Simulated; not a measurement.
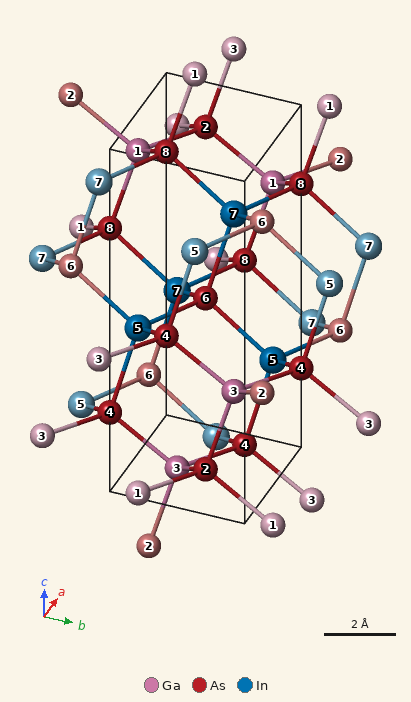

Fig. 1: The input geometry (ball-and-stick view of the cell of the calculation, seen at an oblique angle; neighbours outside the cell are drawn fainter; atoms are numbered from 1 in the order of the input). An atom can appear more than once, as a periodic image. Near neighbours in the periodic cell (some may lie outside the picture): Ga has 4 As at 2.48 to 2.49 Å; As has 4 Ga at 2.49 Å; As has 2 Ga at 2.48 Å and 2 In at 2.62 Å; In has 4 As at 2.61 to 2.62 Å; As has 4 In at 2.61 Å.

## Band-structure calculation, with input and output: InGaAs₂ (part 1 of 2)

The run: band-structure calculation of InGaAs₂ (P-4m2, 8 atoms in the cell). Method and program: DFT, PBE, plane waves, PAW, no spin polarisation.

The structure was built on a prototype by a generator; it need not be a known phase. The geometry comes from this level: r2SCAN. Figures and captions count atoms from 1; the log counts them from 0 in places.

The input:
```yaml
crystal:
  lattice:
    - [4.1560911221, 0.0, 0.0]
    - [0.0, 4.1560911221, 0.0]
    - [0.0, 0.0, 11.8212247928]
  atoms:
    - { symbol: Ga, position: [0.5, 0.0, 0.8840029024] }
    - { symbol: As, position: [0.5, 0.5, 0.0] }
    - { symbol: Ga, position: [0.0, 0.5, 0.1159970976] }
    - { symbol: As, position: [0.0, 0.0, 0.2308642526] }
    - { symbol: In, position: [0.5, 0.0, 0.3659764391] }
    - { symbol: As, position: [0.5, 0.5, 0.5] }
    - { symbol: In, position: [0.0, 0.5, 0.6340235609] }
    - { symbol: As, position: [0.0, 0.0, 0.7691357474] }
kpoints:
  mp_grid: { grid: [6, 6, 2] }
  band_path:
    path:
      - [[0.0, 0.0, 0.0], [0.0, 0.5, 0.0], [0.5, 0.5, 3.092734815703e-33], [0.0, 0.0, 0.0], [-7.973578380119e-51, 0.0, 0.5], [-7.973578380119e-51, 0.5, 0.5], [0.5, 0.5, 0.5], [-7.973578380119e-51, 0.0, 0.5]]
      - [[0.0, 0.5, 0.0], [-7.973578380119e-51, 0.5, 0.5]]
      - [[0.5, 0.5, 3.092734815703e-33], [0.5, 0.5, 0.5]]
    npoints: 10
hamiltonian:
  xc: pbe
scf:
  occupations: { method: fermi_dirac, width: 0.02 }
  n_extra_bands: 6
output:
  forces: true
  stress: true
  eigenvalues: true
  write_density: true
  write_potential: true
  elf: true
  volumetric_format: npy
```

Machine: 4 threads of Arm Neoverse V2, 24 GiB of memory available, shared host.

Launched with:
```bash
dft run input.yaml --threads 4 --pin off --max-ram 6451MiB --backend cpu --events-out ev --progress --plain --runs-dir out
```

Output:
```
scf.n_extra_bands = 6 over 56 filled bands (N_el = 112.0): the run solves 62 bands
Engine: dft, aarch64-unknown-linux-gnu
Pseudopotentials: kind: paw
Pseudopotential: Ga, paw, valence charge 13, recommended cutoff 420 eV (normal), Ga.paw
Pseudopotential: As, paw, valence charge 15, recommended cutoff 420 eV (normal), As.paw
Pseudopotential: In, paw, valence charge 13, recommended cutoff 420 eV (normal), In.paw
Functional definition: PBE
  parameter kappa = 0.804
  parameter beta = 0.06672455060314922
  exchange = pbe_x(kappa = kappa, mu = beta*pi^2/3)
  correlation = pbe_c(beta = beta)
Crystal: 8 atoms, lattice volume = 204.189 Å³
Basis set: ecut = 420 eV, 3951 PW (Γ), exchange–correlation on 60×60×160 points (8 copies of the dense FFT grid, shifted against one another)
Bands: 62, of which v1, the nominal top of the filled ones, is band 56 counted from 1 (55 counted from 0)
Symmetry: 8 space group operations
Space group: P-4m2 (ITA 115), of the structure as read, at distance tolerance 5.9e-5 Å
k-points: 20 of 72
Non-local potential: Ga, projectors of the file, l = 0: 2, l = 1: 2, l = 2: 3, l = 3: 1
Non-local potential: As, projectors of the file, l = 0: 2, l = 1: 2, l = 2: 3, l = 3: 1
Non-local potential: In, projectors of the file, l = 0: 2, l = 1: 2, l = 2: 2, l = 3: 2
PAW form: soft (Blöchl's): semilocal exchange-correlation on the pseudo side does not see the compensation charge
PAW one-centre angular grid: Ga, 590 points (default); XC on 64 Gauss nodes
PAW one-centre angular grid: As, 590 points (default); XC on 64 Gauss nodes
PAW one-centre angular grid: In, 590 points (default); XC on 64 Gauss nodes
Initial density: superposition of atomic densities (neutral atoms: chi_scale 0, normalization atom), corrected by the library's trained network
Initial wavefunctions: pseudopotential atomic-orbital guess
Functional: x = pbe(κ = 0.804, μ = 0.2195149727645171), c = pbe(β = 0.06672455060314922)
SCF iter   1: F=—  HF=-38188.415677 eV  |F-HF|=—  |Δ(HF+E_count)|=         —  Δρ=1.90e-3  dr2=1.51e-2  ethr=1.77e-3  ⟨swp⟩=6.2  Hψ=4635  notcnv=0
preconditioner: auto → LDOS  [insulator: Δε(μ)=0.764 eV  Ē_g=13.066 eV  σ=0.020 eV  W_gap=0.51  n_scr=56 (ndim 8)  ℏωp=22.0 eV  f_vac=0.099  D(μ)=0.73/eV (n_scr^D=2)  ε∞_Penn≈3.8  β→1.0]
SCF iter   2: F=—  HF=-38188.411866 eV  |F-HF|=—  |Δ(HF+E_count)|=   3.81e-3  Δρ=1.83e-3  dr2=1.20e-2  ethr=1.35e-5  ⟨swp⟩=3.0  Hψ=2382  notcnv=0  defer=33
SCF iter   3: F=—  HF=-38188.407104 eV  |F-HF|=—  |Δ(HF+E_count)|=   4.76e-3  Δρ=2.57e-4  dr2=1.57e-4  ethr=1.07e-5  ⟨swp⟩=2.1  Hψ=2020  notcnv=0  defer=33
SCF iter   4: F=—  HF=-38188.407012 eV  |F-HF|=—  |Δ(HF+E_count)|=   9.18e-5  Δρ=1.04e-4  dr2=1.36e-5  ethr=1.40e-7  ⟨swp⟩=2.0  Hψ=2328  notcnv=0  defer=33
SCF iter   5: F=—  HF=-38188.407033 eV  |F-HF|=—  |Δ(HF+E_count)|=   2.04e-5  Δρ=2.37e-5  dr2=1.54e-6  ethr=1.22e-8  ⟨swp⟩=2.0  Hψ=1930  notcnv=0  defer=33
SCF iter   6: F=—  HF=-38188.407034 eV  |F-HF|=—  |Δ(HF+E_count)|=   8.91e-7  Δρ=9.04e-6  dr2=5.77e-7  ethr=1.37e-9  ⟨swp⟩=2.0  Hψ=2228  notcnv=0  defer=33
SCF iter   7: F=-38188.407034 eV  HF=-38188.407033 eV  |F-HF|=2.64e-9  |Δ(HF+E_count)|=   1.58e-8  Δρ=2.05e-6  dr2=8.51e-9  ethr=8.93e-11  ⟨swp⟩=10.1  Hψ=8560  notcnv=0
SCF 1 converged in 7 iterations: F = -38188.407034 eV  dr2 = 8.51e-9
  greatest PAW one-centre occupation: 0.999 electrons in one spin orbital (limit 2), on the As atom at site 3 (counted from 0), in its partial waves of l = 2
NSCF: frozen V_eff on 93 k-points
SCF converged after 7 iterations
Free energy (F): -38188.407034 eV
Harris-Foulkes:  -38188.407033 eV  (|F-HF|=2.64e-9)
Internal energy: -38188.406152 eV  (E = F + TS)
E sigma→0 (E₀):  -38188.406593 eV
Entropy (-TS):   -0.000881 eV (-0.110 meV/atom)
Fermi energy:    7.840340 eV
--- Per-component energies (eV) ---
  E_band       = -1269.049991
  E_kinetic    = 1131.315547
  E_local      = -14686.942446  (includes V_loc(G=0)·N_el)
  E_nonlocal   = -1098.134916
  E_hartree    = 7260.117676
  E_xc         = -885.366228
  E_vxc        = -631.345714  (∫ρ·V_xc dr)
  E_paw        = -19630.209548  (= ΣΔE_a)
  E_vpaw       = -504.176578  (= ΣTr[D̂ρ^β])
  E_aug_tail   = -0.000146  (compensation charges beyond the density's cutoff)
  E_ewald      = -10279.186091
  E_smearing   = -0.000881  (= −TS)
  E_closure    = -0.000000  (closes the sum)
  Σ components = -38188.407034   (vs F -38188.407034, Δ=0.00e0)
--- Forces (eV/Å), atoms counted from 1 ---
  atom   1  Ga    -0.00000000     0.00000000    -0.00049017
  atom   2  As     0.00000000     0.00000000     0.00000000
  atom   3  Ga     0.00000000     0.00000000     0.00049017
  atom   4  As    -0.00000000     0.00000000     0.00243433
  atom   5  In     0.00000000     0.00000000     0.00036378
  atom   6  As    -0.00000000     0.00000000     0.00000000
  atom   7  In     0.00000000     0.00000000    -0.00036378
  atom   8  As     0.00000000     0.00000000    -0.00243433
  max |Σ_I F_I| component: 2.60e-18 eV/Å
--- Stress (GPa, compression-positive) ---
        2.457932       0.000000       0.000000
        0.000000       2.457932       0.000000
       -0.000000       0.000000       2.468383
  P = ⅓ Tr σ = 2.4614 GPa (24.614 kbar)
--- Band table (eV; the first three rows and the last of 20) ---
  k-point 0: bands = ["-27.3451", "-27.3392", "-27.3392", "-27.3359", "-27.3313", "-27.2478", "-27.2478", "-27.2456", "-27.2456", "-27.2398", "-27.2398", "-27.2336", "-27.2336", "-27.2329", "-27.2329", "-27.1491", "-27.1491", "-27.1447", "-27.1374", "-27.1295", "-7.0534", "-7.0026", "-6.9756", "-6.9756", "-6.9531", "-6.9531", "-6.9387", "-6.9264", "-6.9021", "-6.8951", "-6.7141", "-6.6310", "-6.5442", "-6.5442", "-6.5046", "-6.5046", "-6.4629", "-6.4508", "-6.4443", "-6.4362", "-4.4293", "-3.5372", "-3.4675", "-2.2005", "1.5512", "3.8775", "3.8786", "5.2267", "5.2267", "6.2348", "6.2348", "6.4211", "6.4211", "7.7198", "7.7309", "7.8390", "7.8390", "9.2071", "9.2831", "10.0817", "10.1935", "10.7340"]
  k-point 1: bands = ["-27.3451", "-27.3392", "-27.3392", "-27.3359", "-27.3313", "-27.2478", "-27.2478", "-27.2456", "-27.2456", "-27.2398", "-27.2398", "-27.2336", "-27.2336", "-27.2329", "-27.2329", "-27.1491", "-27.1491", "-27.1447", "-27.1374", "-27.1295", "-7.0532", "-7.0030", "-6.9756", "-6.9756", "-6.9532", "-6.9532", "-6.9387", "-6.9264", "-6.9021", "-6.8951", "-6.7123", "-6.6332", "-6.5442", "-6.5442", "-6.5047", "-6.5047", "-6.4631", "-6.4505", "-6.4443", "-6.4362", "-4.3361", "-3.9766", "-2.7400", "-2.6354", "2.2423", "2.3500", "5.2975", "5.2975", "5.7227", "5.7616", "5.8376", "5.8376", "7.0935", "7.0935", "7.4231", "7.4231", "9.1042", "9.1794", "9.7450", "9.7905", "10.0907", "10.4851"]
  k-point 2: bands = ["-27.3450", "-27.3393", "-27.3392", "-27.3359", "-27.3312", "-27.2479", "-27.2478", "-27.2455", "-27.2453", "-27.2399", "-27.2398", "-27.2336", "-27.2334", "-27.2330", "-27.2330", "-27.1491", "-27.1491", "-27.1447", "-27.1373", "-27.1295", "-7.0498", "-7.0038", "-6.9835", "-6.9741", "-6.9557", "-6.9547", "-6.9350", "-6.9247", "-6.9028", "-6.8971", "-6.7064", "-6.6218", "-6.5649", "-6.5415", "-6.5201", "-6.5069", "-6.4562", "-6.4473", "-6.4469", "-6.4407", "-4.2348", "-3.3860", "-3.3140", "-2.1912", "1.6135", "3.2992", "3.3236", "4.6993", "5.3949", "5.6787", "6.1481", "6.1791", "6.3316", "6.5351", "7.2054", "7.7397", "9.2288", "9.4763", "10.1189", "10.3988", "10.8113", "11.2780"]
  k-point 19: bands = ["-27.3438", "-27.3395", "-27.3395", "-27.3362", "-27.3308", "-27.2481", "-27.2481", "-27.2445", "-27.2445", "-27.2400", "-27.2400", "-27.2333", "-27.2333", "-27.2329", "-27.2329", "-27.1493", "-27.1493", "-27.1442", "-27.1363", "-27.1298", "-7.0654", "-7.0323", "-7.0208", "-6.9435", "-6.9387", "-6.9387", "-6.9223", "-6.9223", "-6.9100", "-6.9100", "-6.7545", "-6.6238", "-6.6007", "-6.5152", "-6.4894", "-6.4894", "-6.4775", "-6.4775", "-6.4242", "-6.4242", "-2.3950", "-2.1854", "-2.1676", "-1.9477", "1.1213", "1.1213", "2.1667", "2.1667", "4.8499", "4.8499", "4.9620", "4.9662", "5.1152", "5.1152", "5.1195", "5.1265", "10.2237", "10.2610", "10.3508", "10.4067", "10.4430", "10.4430"]
```

File rho_z.tsv:
```
# z_ang	rho[e/angstrom^3]
# format = dft-planar-average/11
# lattice	4.156091122	0.000000000	0.000000000
# lattice	0.000000000	4.156091122	0.000000000
# lattice	0.000000000	0.000000000	11.821224793
# sites	8
# site	31	2.078045561	0.000000000	10.449997027
# site	33	2.078045561	2.078045561	0.000000000
# site	31	0.000000000	2.078045561	1.371227766
# site	33	0.000000000	0.000000000	2.729098227
# site	49	2.078045561	0.000000000	4.326289755
# site	33	2.078045561	2.078045561	5.910612396
# site	49	0.000000000	2.078045561	7.494935037
# site	33	0.000000000	0.000000000	9.092126566
0.000000	1.049959e0
0.147765	9.283384e-1
0.295531	6.615185e-1
0.443296	4.232647e-1
0.591061	2.939046e-1
0.738827	2.584318e-1
0.886592	3.039928e-1
1.034357	4.772968e-1
1.182122	7.972161e-1
1.329888	1.055559e0
1.477653	9.724928e-1
1.625418	6.461897e-1
1.773184	3.828222e-1
1.920949	2.754335e-1
2.068714	2.709249e-1
2.216480	3.507868e-1
2.364245	5.392498e-1
2.512010	8.096982e-1
2.659776	1.019781e0
2.807541	1.009955e0
2.955306	7.867182e-1
3.103072	5.139609e-1
3.250837	3.275573e-1
3.398602	2.464380e-1
3.546367	2.376000e-1
3.694133	2.821667e-1
3.841898	3.763471e-1
3.989663	5.057564e-1
4.137429	6.318807e-1
4.285194	7.019337e-1
4.432959	6.811200e-1
4.580725	5.802796e-1
4.728490	4.469468e-1
4.876255	3.304311e-1
```

Timing: the PBE band structure behind this (8 atoms in its input) took 27 s (wall time) on 4 threads of Arm Neoverse V2. The machine was shared, so the time is rough. The program was a development build.
